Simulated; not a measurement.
## Energy of FeO along an even scaling of the cell

System: FeO (2 atoms in the cell).
Method: Kohn-Sham DFT of a periodic cell, PBE, built-in PAW, spin-polarised.

The 5 runs differ only in the geometry, by an even scaling of the cell at fixed fractional positions. The structure was built on a prototype by a generator; it need not be a known phase.

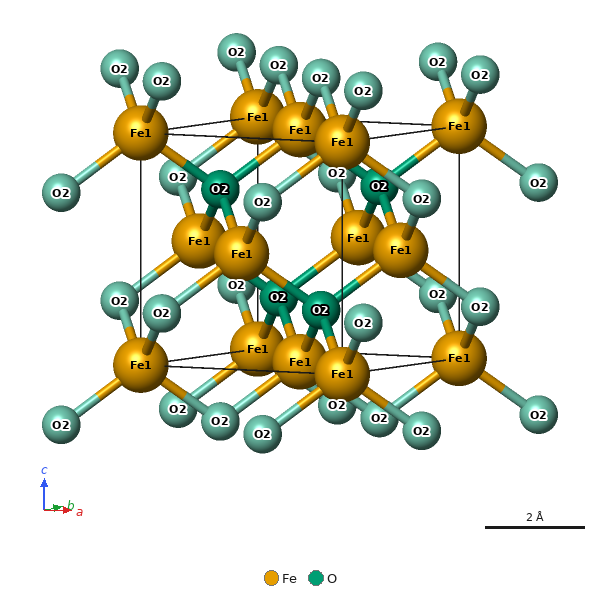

Figure 1. The structure of run 3 (ball-and-stick view of the cell 4 times as large as that of the calculation, set on its symmetry axes, seen at an oblique angle; neighbours outside the cell are drawn fainter; atoms are numbered from 1 in the order of the input).

## Input of run 3
```yaml
crystal:
  lattice:
    - [0.0, 2.3658968058, 2.3658968058]
    - [2.3658968058, 0.0, 2.3658968058]
    - [2.3658968058, 2.3658968058, 0.0]
  atoms:
    - { symbol: Fe, position: [0.0, 0.0, 0.0], spin: 3.0 }
    - { symbol: O, position: [0.25, 0.25, 0.25] }
hamiltonian:
  xc: pbe
  pseudopotentials: { kind: paw }
magnetization:
  spin_polarized: true
kpoints:
  mp_grid: { grid: [10, 10, 10] }
scf:
  occupations: { method: fermi_dirac, width: 0.05 }
output:
  forces: true
  stress: true
  eigenvalues: true
```

Command:
```bash
dft run input.yaml --threads 2 --pin off --max-ram 5632MiB --backend cpu --events-out ev --progress --plain --runs-dir out
```

Lattice vectors (Å) and fractional positions of run 3:
```
   0.000000    2.365897    2.365897
   2.365897    0.000000    2.365897
   2.365897    2.365897    0.000000
Fe  0.000000  0.000000  0.000000
O   0.250000  0.250000  0.250000
```

Run 4 differs from it as follows:
```diff
-    - [0.0, 2.3658968058, 2.3658968058]
-    - [2.3658968058, 0.0, 2.3658968058]
-    - [2.3658968058, 2.3658968058, 0.0]
+    - [0.0, 2.38188308, 2.38188308]
+    - [2.38188308, 0.0, 2.38188308]
+    - [2.38188308, 2.38188308, 0.0]
```

## Results, with one run withheld

| run | volume per atom (Å³) | free energy per atom, from the lowest run given (meV) | pressure (GPa) |
| --- | --- | --- | --- |
| 1 | 12.702 | 0.00 | −5.58 |
| 2 | 12.973 | 11.45 | −7.97 |
| 3 | 13.243 | 26.71 | −10.08 |
| 4 | 13.513 | ? | ? |
| 5 | 14.054 | 91.15 | −15.08 |

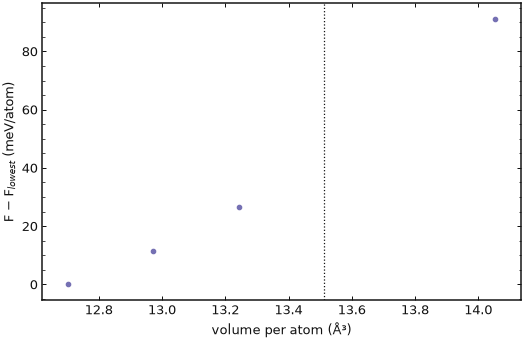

Figure 2. Free energy per atom of the runs given; the dotted line marks run 4.

Fit the runs given and predict run 4.

A quadratic polynomial in V^(−2/3) (the Birch–Murnaghan form), fitted to the 4 runs given, misses them by at most 0.03 meV per atom. With x = V^(−2/3) − 0.17879 Å⁻², it reads F = 25.734 − 6885.8 x + 3.3291e+05 x² (meV per atom). At run 4 it gives 45.25 meV per atom, and the run itself gives 45.35. The slope of the fit gives a pressure −dF/dV of −11.94 GPa there, and the run prints −11.95 GPa. The fit has no minimum inside this range.

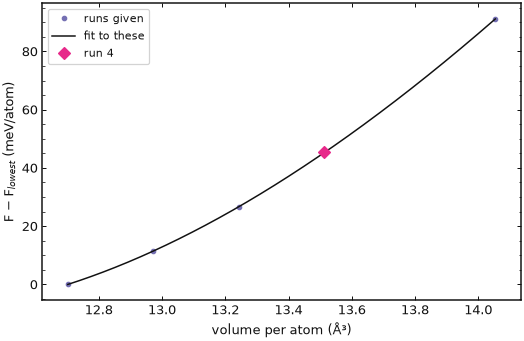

Figure 3. The fit and the withheld run.

## Output, shortened to warnings, some set-up lines, iterations and results (run 4)
```
Basis set: ecut = 420 eV, 531 PW (Γ), exchange–correlation on 48×48×48 points (8 copies of the dense FFT grid, shifted against one another)
Symmetry: 24 space group operations
k-points: 47 of 1000 (time reversal used)
Initial density: superposition of atomic densities (chi_scale 0.1, normalization cell, long waves kept (reshape's long-wave potential 0.00 eV rms))
[...]
SCF iter   1: F=—  HF=-5047.146704 eV  |F-HF|=—  |Δ(HF+E_count)|=         —  Δρ=1.30e-1 (↑1.30e-1 ↓5.50e-2)  dr2=3.64e0  dr2_m=1.47e0  M=3.935 μB ∫|m|=3.935 μB  β_m=0.30  …
SCF iter   2: F=—  HF=-5047.046381 eV  |F-HF|=—  |Δ(HF+E_count)|=   1.00e-1  Δρ=7.70e-2 (↑7.70e-2 ↓4.60e-2)  dr2=6.64e-1  dr2_m=8.49e-1  M=4.002 μB ∫|m|=4.006 μB  β_m=0.47  …
SCF iter   3: F=—  HF=-5047.123389 eV  |F-HF|=—  |Δ(HF+E_count)|=   7.70e-2  Δρ=2.97e-2 (↑2.97e-2 ↓2.86e-2)  dr2=5.81e-1  dr2_m=7.19e-2  M=4.002 μB ∫|m|=4.011 μB  β_m=0.46  …
SCF iter   4: F=—  HF=-5047.059249 eV  |F-HF|=—  |Δ(HF+E_count)|=   6.41e-2  Δρ=7.99e-3 (↑7.99e-3 ↓7.06e-3)  dr2=2.87e-2  dr2_m=3.91e-3  M=4.027 μB ∫|m|=4.043 μB  β_m=0.46  …
SCF iter   5: F=—  HF=-5047.062477 eV  |F-HF|=—  |Δ(HF+E_count)|=         —  Δρ=3.45e-3 (↑3.44e-3 ↓3.45e-3)  dr2=4.61e-3  dr2_m=5.32e-4  M=4.028 μB ∫|m|=4.048 μB  β_m=0.46  …
SCF iter   6: F=—  HF=-5047.066704 eV  |F-HF|=—  |Δ(HF+E_count)|=   4.23e-3  Δρ=1.52e-3 (↑9.20e-4 ↓1.52e-3)  dr2=2.02e-4  dr2_m=2.93e-4  M=4.027 μB ∫|m|=4.049 μB  β_m=0.56  …
SCF iter   7: F=—  HF=-5047.068435 eV  |F-HF|=—  |Δ(HF+E_count)|=   1.73e-3  Δρ=2.34e-3 (↑1.32e-3 ↓2.34e-3)  dr2=2.22e-3  dr2_m=1.30e-4  M=4.028 μB ∫|m|=4.053 μB  β_m=0.56  …
SCF iter   8: F=—  HF=-5047.069067 eV  |F-HF|=—  |Δ(HF+E_count)|=   6.32e-4  Δρ=5.17e-4 (↑5.17e-4 ↓4.70e-4)  dr2=2.38e-5  dr2_m=4.36e-5  M=4.028 μB ∫|m|=4.054 μB  β_m=0.71  …
SCF iter   9: F=—  HF=-5047.069166 eV  |F-HF|=—  |Δ(HF+E_count)|=   9.90e-5  Δρ=2.35e-4 (↑2.35e-4 ↓2.03e-4)  dr2=1.64e-5  dr2_m=4.74e-6  M=4.028 μB ∫|m|=4.054 μB  β_m=0.68  …
SCF iter  10: F=—  HF=-5047.069166 eV  |F-HF|=—  |Δ(HF+E_count)|=   6.19e-7  Δρ=1.15e-4 (↑3.34e-5 ↓1.15e-4)  dr2=1.27e-6  dr2_m=9.91e-7  M=4.028 μB ∫|m|=4.055 μB  β_m=0.77  …
SCF iter  11: F=—  HF=-5047.069168 eV  |F-HF|=—  |Δ(HF+E_count)|=   2.52e-6  Δρ=3.47e-5 (↑3.23e-6 ↓3.47e-5)  dr2=1.03e-7  dr2_m=8.04e-8  M=4.028 μB ∫|m|=4.055 μB  β_m=0.89  …
SCF iter  12: F=—  HF=-5047.069169 eV  |F-HF|=—  |Δ(HF+E_count)|=   2.29e-7  Δρ=2.50e-6 (↑2.50e-6 ↓2.01e-6)  dr2=7.45e-10  dr2_m=9.52e-10  M=4.028 μB ∫|m|=4.055 μB  β_m=0.94  …
SCF iter  13: F=-5047.069169 eV  HF=-5047.069169 eV  |F-HF|=6.18e-11  |Δ(HF+E_count)|=  3.04e-10  Δρ=6.27e-7 (↑2.61e-7 ↓6.27e-7)  dr2=9.68e-11  dr2_m=3.52e-11  M=4.028 μB …
SCF 1 converged in 13 iterations: F = -5047.069169 eV  dr2 = 9.68e-11
SCF converged after 13 iterations
Magnetization: 4.0278 μB (13.0139 up, 8.9861 down)
Absolute magnetization: 4.0549 μB (∫|ρ↑−ρ↓|, with the PAW one-centre terms)
Spin contamination: 0.0228 ħ² per cell (⟨S²⟩ above its minimum at these occupations)
Per-site moments (μB) at R_I (Å): [(3.3846239680171455, 0.8508931431512833), (0.30367976125640667, 0.8508931431512833)]
Free energy (F): -5047.069169 eV
Harris-Foulkes:  -5047.069169 eV  (|F-HF|=6.18e-11)
Internal energy: -5047.049048 eV  (E = F + TS)
E sigma→0 (E₀):  -5047.059108 eV
Entropy (-TS):   -0.020121 eV (-10.060 meV/atom)
Fermi energy:    9.789151 eV
--- Per-component energies (eV) ---
  E_band       = -369.417798
  E_kinetic    = 510.815269
  E_local      = -3150.556192  (includes V_loc(G=0)·N_el)
  E_nonlocal   = 277.884387
  E_hartree    = 1285.572058
  E_xc         = -186.369816
  E_vxc        = -238.803409  (∫ρ·V_xc dr)
  E_paw        = -1528.295057  (= ΣΔE_a)
  E_vpaw       = -339.904530  (= ΣTr[D̂ρ^β])
  E_aug_tail   = 0.003006  (compensation charges beyond the density's cutoff)
  E_ewald      = -2256.102702
  E_smearing   = -0.020121  (= −TS)
  E_closure    = 0.000000  (closes the sum)
  Σ components = -5047.069169   (vs F -5047.069169, Δ=0.00e0)
--- Forces (eV/Å), atoms counted from 1 ---
  atom   1  Fe     0.00000000    -0.00000000     0.00000000
  atom   2  O      0.00000000    -0.00000000     0.00000000
  max |Σ_I F_I| component: 9.71e-17 eV/Å
--- Stress (GPa, compression-positive) ---
      -11.949579      -0.000000      -0.000000
       -0.000000     -11.949579       0.000000
       -0.000000       0.000000     -11.949579
  P = ⅓ Tr σ = -11.9496 GPa (-119.496 kbar)
```
